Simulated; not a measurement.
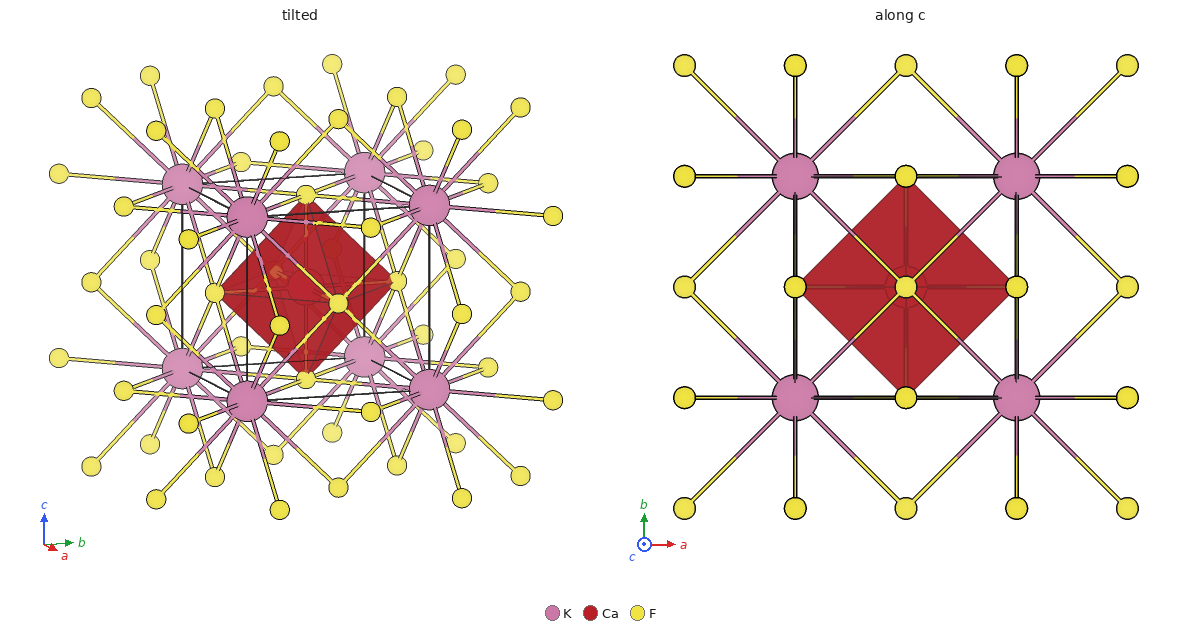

Polyhedral representation of a periodic structure, projected slightly off an axis and along the c axis. The lines enclose the conventional unit cell; boundary atoms appear with their images. A few atoms beyond the faces are included.

KCaF$_{3}$, space group P4/mmm (No. 123), a = 4.526 Å, b = 4.526 Å, c = 4.384 Å, α = 90.00°, β = 90.00°, γ = 90.00°. The model was built from a structure type filled with these elements by a generator (whether the compound takes this form wasn't checked). The cell was then strained or its atoms displaced on purpose. An electronic-structure calculation with the program was run on it.

This one geometry was computed with an electronic-structure code (DFT, plane waves, PAW) at three levels of theory: r2SCAN, PBE and HSE06. It was relaxed with r2SCAN and then strained.

Which level gives the highest pressure at this volume, and what does that say about its equilibrium volume?

Highest: PBE (0.0 GPa), which points to the largest equilibrium volume. Lowest, with the smallest volume: r2SCAN (-2.0 GPa). Levels within 0.5 GPa of each other can't be told apart.

How does the band gap change with the level of theory?

PBE: a gap of 6.14 eV, indirect; r2SCAN: a gap of 6.93 eV, indirect; HSE06: a gap of 8.15 eV, indirect.

Collect the results in a table.

| level | cutoff (eV) | k-mesh of the run's cell | gap (eV) | pressure (GPa) |
| --- | --- | --- | --- | --- |
| r2SCAN | 500 | 6×6×6 | 6.93 | -2.0 |
| PBE | 420 | 6×6×6 | 6.14 | 0.0 |
| HSE06 | 420 | 4×4×4 | 8.15 | -1.0 |

Gaps are taken on the k-mesh or band path of each run.

Wall time of the runs with 5 atoms in the input: PBE single point, 2.9 s; r2SCAN single point, 8.3 s; HSE06 single point, 44 s. They ran on 2 threads (processor not recorded). Each time covers all that its run computed. The program was a development build.
